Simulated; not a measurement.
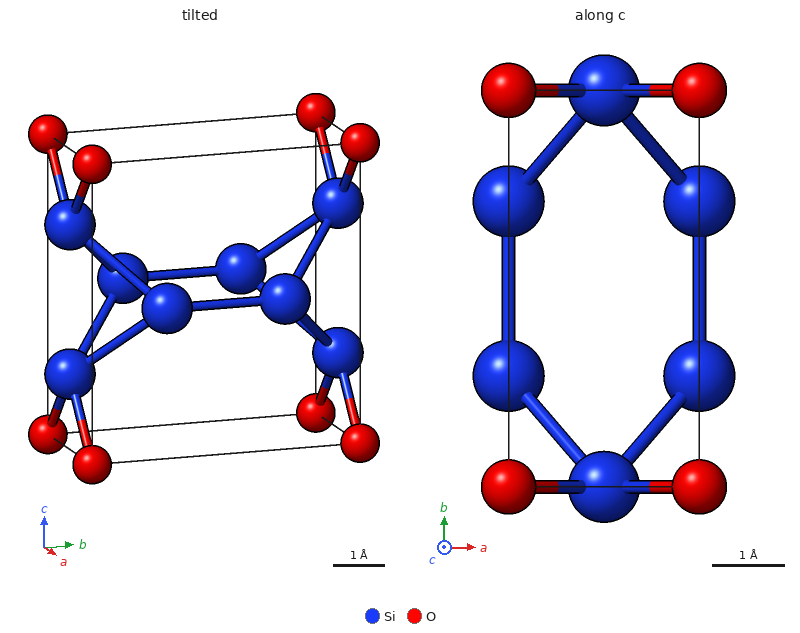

An orthographic ball-and-stick view of the structure, slightly off an axis and along the c axis. The parallelepiped is the conventional unit cell. Cell: a = 2.68 Å, b = 5.58 Å, c = 6.08 Å, α = 90.00°, β = 90.00°, γ = 90.00°.

Its origin is a random cell made by a generator, so it need not be a real form of the compound. Earlier steps of the study, as a rule a relaxation of our own, may have changed the cell and positions, so they can lie some per cent off the listed ones. It was run through an electronic-structure code as a DFT input.

**State composition, symmetry and coordination.**

The stoichiometry is Si4O. It is primitive orthorhombic, space group Pmmm (No. 47). Cell content 4 Si, 1 O; Z = 1. The coordination, counted out to bonding distance, is Si 5 to 6 (mean 5.5) and O 4.

Run with DFT PBE, scalar-relativistic, plane waves, PAW and these settings: cutoff 420 eV, k-points about 0.17 Å⁻¹ apart, Gaussian smearing of 0.1 eV, no spin polarisation.

**Is it conducting or gapped at this level?**

No gap: in this calculation bands cross the Fermi level.

**What does a Bader analysis give?**

Si -0.01 to +0.78 e; O -1.55 e.

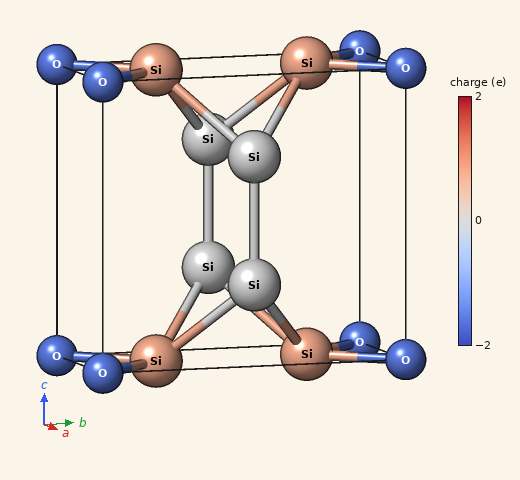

The atoms coloured by those charges. The run's cell of 5 atoms is drawn, so axes and origin can differ from the first picture.

**Can this geometry be taken as optimised?**

Yes. All forces vanish to within 0.01 eV/Å. The pressure is 0.0 GPa, close to zero.

Timing: the PBE single point behind this (5 atoms in its input) needed 3.7 min of wall time on one thread of Intel Xeon at 2.5 GHz (Skylake/Cascade Lake), with a peak memory of 0.71 GiB. The command was `dft run input.yaml --threads 1 --pin off --max-ram 2560MiB --backend cpu --events-out ev --progress --plain --runs-dir out`. The host was shared, so the time is rough. The program was a development build.
